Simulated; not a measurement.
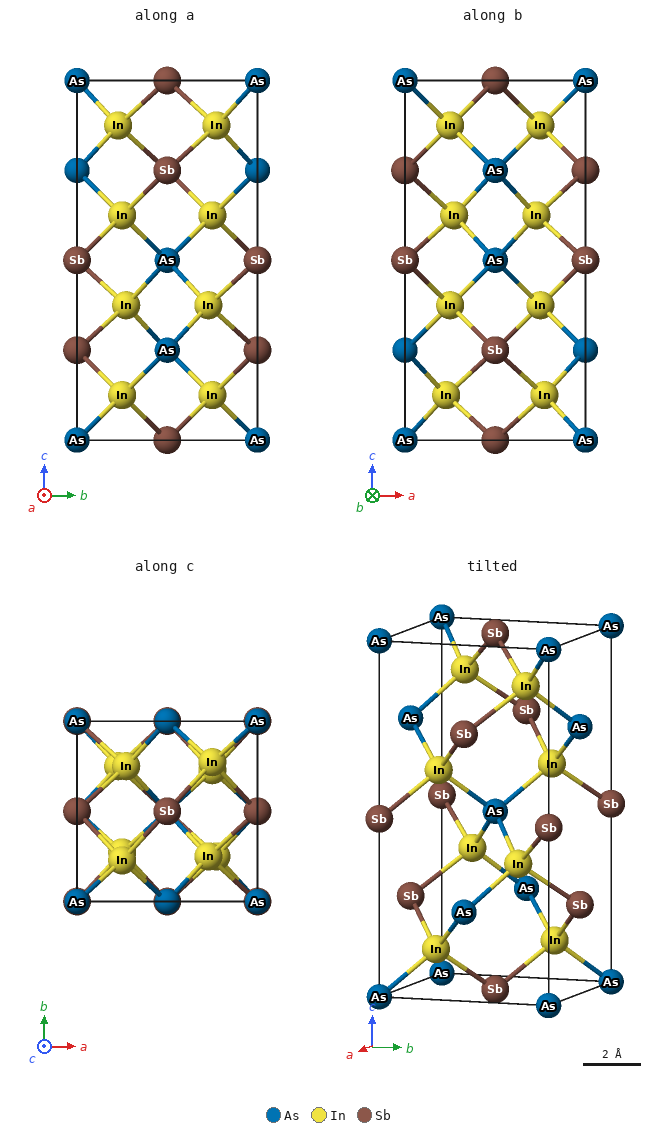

An orthographic ball-and-stick view of the structure, along the a axis, along the b axis, along the c axis and slightly off an axis. The edges of the conventional unit cell are marked.

Lattice parameters: a = 6.417 Å, b = 6.417 Å, c = 12.784 Å, α = 90.00°, β = 90.00°, γ = 90.00°. Put a along x and b in the xy plane.

Q: From the views, write a POSCAR file, with free fractional coordinates to two decimals.

A:
```
As In Sb
1.0
     6.417    0.000    0.000
     0.000    6.417    0.000
     0.000    0.000   12.784
As In Sb
4 8 4
Direct
  0.00 0.50 0.25
  0.50 0.50 0.50
  0.50 0.00 0.75
  0.00 0.00 0.00
  0.27 0.75 0.6250
  0.25 0.27 0.3750
  0.73 0.25 0.6250
  0.75 0.73 0.3750
  0.77 0.25 0.1250
  0.75 0.77 0.8750
  0.23 0.75 0.1250
  0.25 0.23 0.8750
  0.50 0.00 0.25
  0.00 0.00 0.50
  0.00 0.50 0.75
  0.50 0.50 0.00
```

The initial geometry was a structure type filled with these elements by a generator (whether the compound takes this form wasn't checked). Atoms and cell were optimised with DFT, PBE, plane waves, PAW.

The PBE relaxation behind this (8 atoms in its input) took 60 s (wall time) on 4 threads of Arm Neoverse V2, with a peak memory of 0.94 GiB. Launch command: `dft run input.yaml --threads 4 --pin off --max-ram 6451MiB --backend cpu --events-out ev --progress --plain --runs-dir out`. The host was shared with other jobs. The program was a development build.
